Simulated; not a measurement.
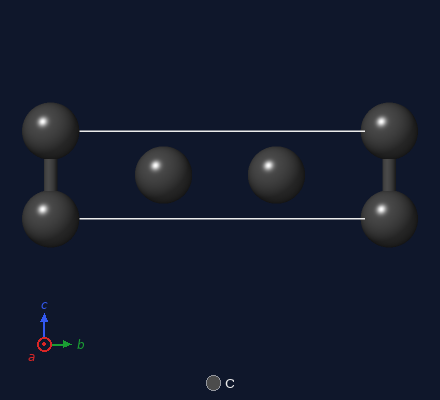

The structure, seen along [100]; the drawing may span several cells.

Given this structure, the end point of a relaxation with the program, DFT, LDA (PW92), plane waves (420 eV) with PAW, scalar-relativistic; the starting structure was generated, so it need not be a known form of this composition, written in its standard cell:

```
C
1.0
     5.69518    0.00000    0.00000
    -2.84759    4.93217    0.00000
     0.00000    0.00000    1.27669
C
3
Cartesian
  0.0000 0.0000 0.0000
  0.0000 3.2881 0.6383
  2.8476 1.6441 0.6383
```

> Predict the [100] zone-axis pattern (200 kV, kinematic, B = 1 Å²).

The spots form a rectangular net whose two shortest vectors correspond to d = 4.93 Å and 1.28 Å, 90.0° apart. They are 0 1 0 (itself too weak to see) and 0 0 1. The pattern has symmetry 2mm. Reflections such as 0 1 0, 0 2 0, 0 4 0 are allowed by the space group alone, but for these atoms absent or too weak to see.

Strongest reflections with d > 0.80 Å, one of each family (|F|² from tabulated Gaussian fits of the electron scattering factors, times a small damping for the curvature of the Ewald sphere):

| hkl | d (Å) | I (strongest = 100) |
| --- | --- | --- |
| 0 3 0 | 1.644 | 100 |
| 0 1 1 | 1.236 | 16 |
| 0 2 1 | 1.134 | 11 |
| 0 6 0 | 0.822 | 6 |
| 0 0 1 | 1.277 | 5 |
| 0 4 1 | 0.887 | 4 |

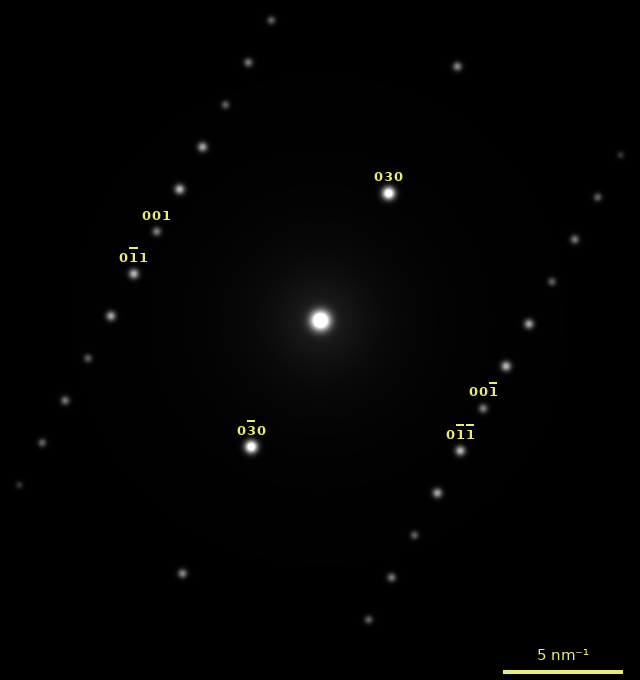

Calculated pattern, seen from the source side with [100] pointing towards the source.

The run behind this (3 atoms in its input) took 34 s of wall time on 2 threads of Arm Neoverse V1. The host was shared, so the time is rough. The program was a development build.
